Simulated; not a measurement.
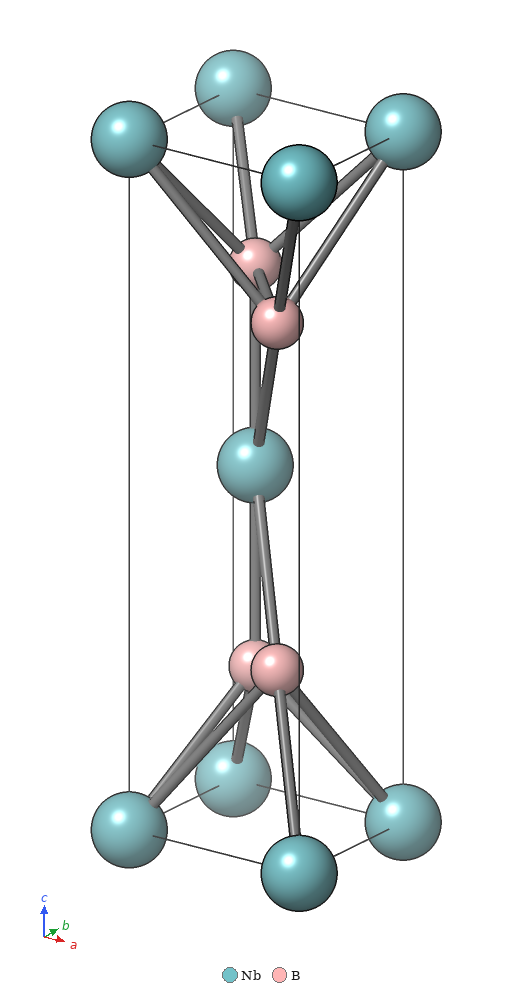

View slightly off an axis, drawn as a ball-and-stick model. The conventional unit cell is drawn as a box. Cell: a = 3.02 Å, b = 3.02 Å, c = 7.69 Å, α = 90.00°, β = 90.00°, γ = 120.00°.

Origin of the cell: a random cell made by a generator, so it need not be a real form of the compound. Earlier steps of the study may have refined or changed the cell and positions. A calculation with the program used it as input.

Q: What is this?

A: It has the composition NbB2. The atoms follow space group P-6m2 (No. 187); the Bravais lattice is primitive hexagonal. With Z = 2, the cell contains 2 Nb, 4 B. Nb takes two kinds of site: 1d with eight B at about 2.2 to 2.6 Å; 1a with twelve B at about 2.4 to 2.6 Å. B takes two kinds of site: 2h with four Nb and three B (about 2.2 to 2.4 Å to Nb, 1.8 Å to B); 2i with six Nb and three B (about 2.6 Å to Nb, 1.8 Å to B). Not all metal-metal contacts are counted. The bonds build a three-dimensional framework.

The numbers come from an electronic-structure code, DFT PBE, scalar-relativistic, plane waves, PAW, using 420 eV cutoff, Brillouin-zone sampling on a 12×12×6 mesh, Gaussian smearing of 0.1 eV, no spin polarisation.

Q: What is the band gap, if any?

A: A metal: bands cross the Fermi level.

Q: Give the Bader charge of each element.

A: Nb +0.95 to +1.34 e; B -0.80 to -0.35 e.

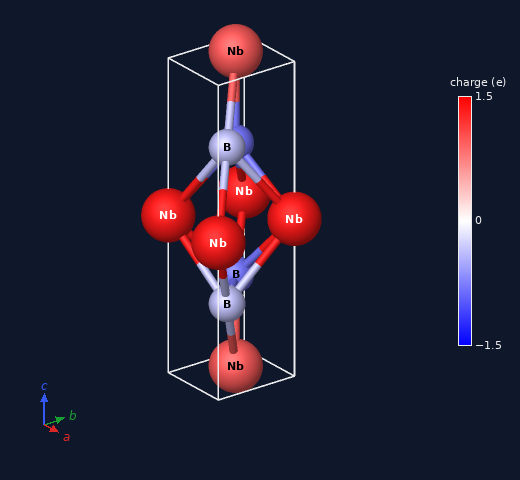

The atoms coloured by those charges. The run's cell of 6 atoms is drawn, so axes and origin can differ from the first picture.

Q: Is this the optimised geometry for these settings?

A: Yes. All forces vanish to within 0.01 eV/Å. The pressure is 0.0 GPa, close to zero.
